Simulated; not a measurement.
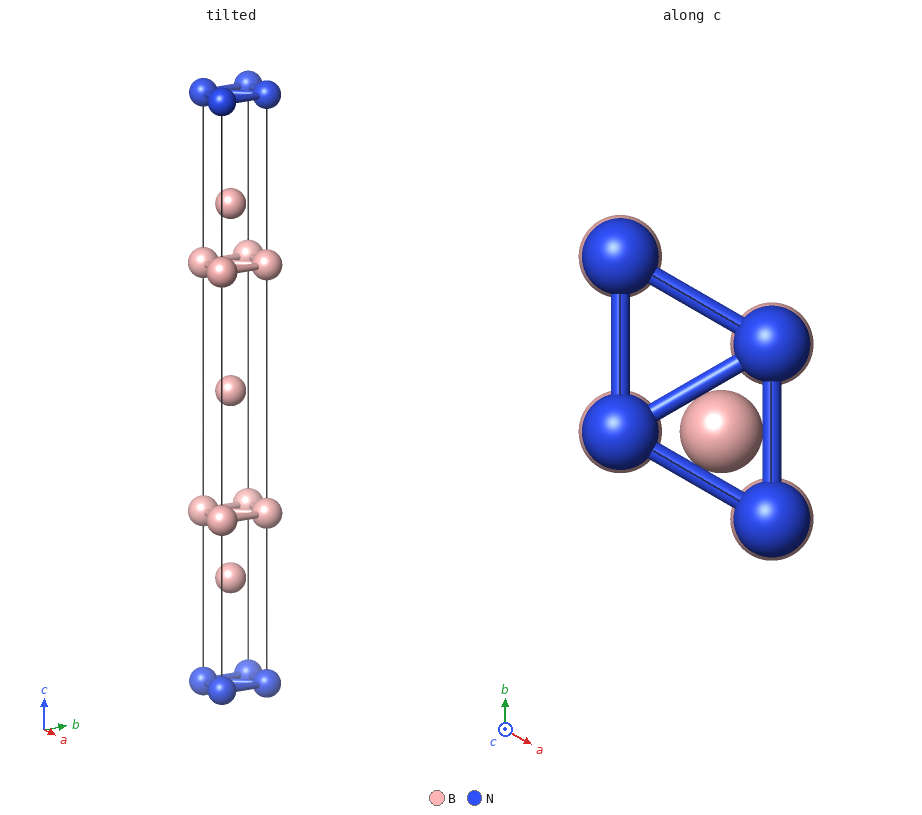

Ball-and-stick drawing of the structure, looking slightly off an axis and along the c axis. One conventional unit cell is framed, with atoms on its boundary repeated. Cell: a = 1.84 Å, b = 1.84 Å, c = 16.84 Å, α = 90.00°, β = 90.00°, γ = 120.00°.

It derives from a structure type filled with these elements by a generator (whether the compound takes this form wasn't checked). Earlier steps of the study, as a rule a relaxation of our own, may have changed the cell and positions, so they can lie some per cent off the listed ones. A calculation with the program used it as input.

State composition, symmetry and coordination.

The structure is one of B5N. It is primitive hexagonal, space group P-6m2 (No. 187). The cell has 6 atoms, namely 5 B, 1 N. Around each B lie six B at about 1.8 Å. The neighbours of N are six N at about 1.8 Å. The contacts within bonding distance build B and N layers parallel to (001).

Method used: unnamed code, DFT PBE, scalar-relativistic, plane waves, PAW. It ran with plane waves to 420 eV, a 24×24×4 mesh of k-points, Gaussian smearing of 0.1 eV, no spin polarisation.

Is it conducting or gapped at this level?

No gap: in this calculation bands cross the Fermi level.

What charge does Bader's analysis assign to each element?

B -0.02 to +0.04 e; N -0.08 e.

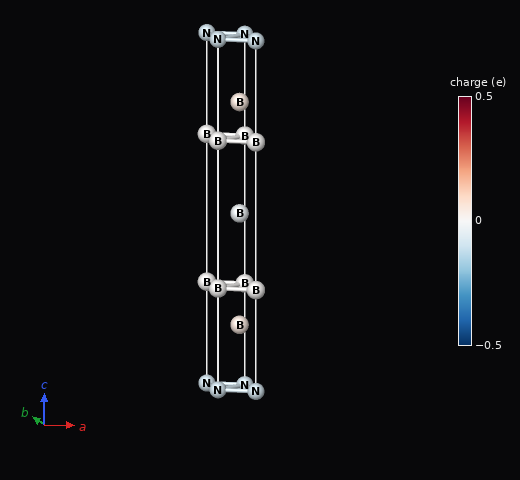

The atoms coloured by those charges. The run's cell of 6 atoms is drawn.

Has the structure come to rest?

Yes. All forces vanish to within 0.01 eV/Å. The pressure is 0.0 GPa, close to zero.

Time and hardware: the PBE single point behind this (6 atoms in its input) needed 86 s (wall time) on one thread of Arm Neoverse V1, with a peak memory of 0.48 GiB. Launch command: `dft run input.yaml --threads 1 --pin off --max-ram 2560MiB --backend cpu --events-out ev --progress --plain --runs-dir out`. The host was shared with other jobs. The program was a development build.
